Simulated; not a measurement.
# Calculations on B33N31

**1. Relaxation**

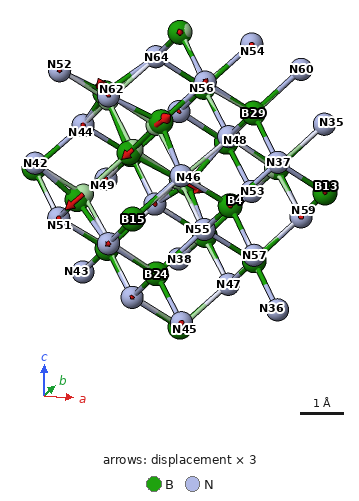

A relaxation of a defect cell of composition B₃₃N₃₁ (cell charge +3). The starting structure is drawn faded, the final one solid; red arrows show the displacements, magnified 3 times.

A ball-and-stick model of the atoms within 4.2 Å of the atom that moves most (axes of the cell of the calculation (origin shifted)), seen slightly off an axis.

All numbers below come from DFT, PBEsol, PAW, plane waves. (plane-wave cutoff 420 eV; k-point mesh 1 × 1 × 1; mesh shifted by (0.25, 0.25, 0.25); collinear spin; atoms relaxed in a fixed cell; force threshold 0.03 eV/Å; at most 80 steps)

Q: Which element moves most?

A: Boron: up to 0.25 Å, against 0.06 Å for nitrogen.

Q: What happened in the run?

A: The atom that moves furthest is a B atom (0.25 Å roughly along [1 1 −1]). Largest moves by element: B 0.25 Å, N 0.06 Å. The cell doesn't change. Some distances before and after: B–B 1.537 → 1.827 Å, B–N 1.611 → 1.511 Å, B–N 1.581 → 1.487 Å, B–N 1.630 → 1.543 Å. Among the angles between lasting bonds that change: B–B–N 111.5° → 98.2°, B–N–B 112.0° → 100.0°, B–B–N 110.1° → 98.4°. Over 6 geometry steps the energy falls by 3.942 eV per cell of the calculation. The largest force component goes from 4.1 to 0.013 eV/Å. Cost: 40 s on 7 threads of Arm Neoverse-V2, peak memory 1.2 GiB.

Limits of the set-up: the periodic images lie only 7.2 Å apart, so the values are limited by the cell's size; the cell is charged, on a uniform background, and energies carry no finite-size correction.

**2. Relaxation**

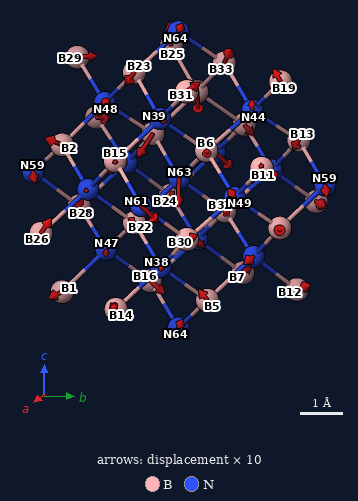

This is a relaxation of a defect cell of composition B₃₃N₃₁ (cell charge −1). The starting structure is drawn; red arrows show the displacements, 10 times their true length.

A ball-and-stick model of the atoms within 4.2 Å of the atom that moves most (axes of the cell of the calculation, reduced to other axes), seen slightly off an axis. Lengths and directions refer to the drawn axes.

These are results of DFT, PBEsol, PAW, plane waves, not measurements. (plane-wave cutoff 420 eV; k-point mesh 1 × 1 × 1; mesh shifted by (0.25, 0.25, 0.25); collinear spin; atoms relaxed in a fixed cell; force threshold 0.03 eV/Å; at most 80 steps)

**Describe the change and its energy.**

The largest move is that of an N atom, 0.086 Å along [3 1 −3]. By element the largest moves are N 0.086 Å, B 0.081 Å. The cell stays as it was. Some distances before and after: B–B 1.548 → 1.694 Å, B–N 1.617 → 1.542 Å, B–N 1.626 → 1.553 Å, B–B 1.537 → 1.600 Å. Among the angles between lasting bonds that change: B–B–B 109.1° → 103.9°, N–B–N 112.3° → 107.6°, B–B–N 108.1° → 104.0°. After 6 accepted moves (7 points after the start) the energy has fallen by 2.037 eV per cell of the calculation. The largest force component goes from 2.3 to 0.023 eV/Å. The line search rejected the trial step at point 3 of the run, counted from 0. Cost: 37 s on 7 threads of Arm Neoverse-V2, peak memory 1.2 GiB.

Limits of the set-up: the periodic images lie only 7.2 Å apart, so the values are limited by the cell's size; the cell is charged, on a uniform background, and energies carry no finite-size correction.

**3. Defect**

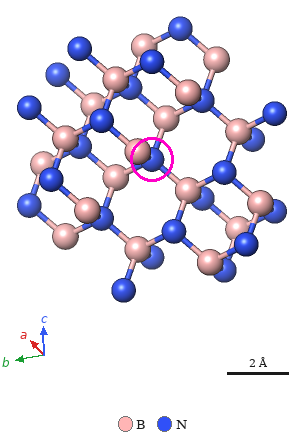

Perfect BN. Style: ball-and-stick. Shown: the atoms within 4.6 Å of one point, in a slice 3.4 Å thick across the line of sight, from a free direction.

Computed with an electronic-structure code, DFT, PBEsol, PAW, plane waves. Settings: plane-wave cutoff 420 eV; k-point mesh 1 × 1 × 1; mesh shifted by (0.25, 0.25, 0.25); no spin polarisation. Fermi-Dirac smearing of 0.01 eV. A uniform background neutralises the charged cell. The axes drawn are those of the host's conventional cell.

A nitrogen atom is replaced by boron at the ringed place, in charge state −2. The supercell has 64 sites, and the atoms are relaxed at the host's cell.

How do the neighbours respond?

In the host the N atom has 4 B at 1.56 Å; the B atom ends with 4 B at 1.58 Å. Of the host's atoms, a nitrogen atom moves furthest from its site, by 0.04 Å.

The relaxed defect, seen from the same direction:

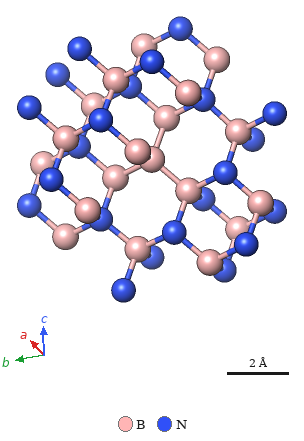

Limits of the set-up: the periodic images lie only 7.2 Å apart, so the values are limited by the cell's size; the cell is charged, on a uniform background, and energies carry no finite-size correction.
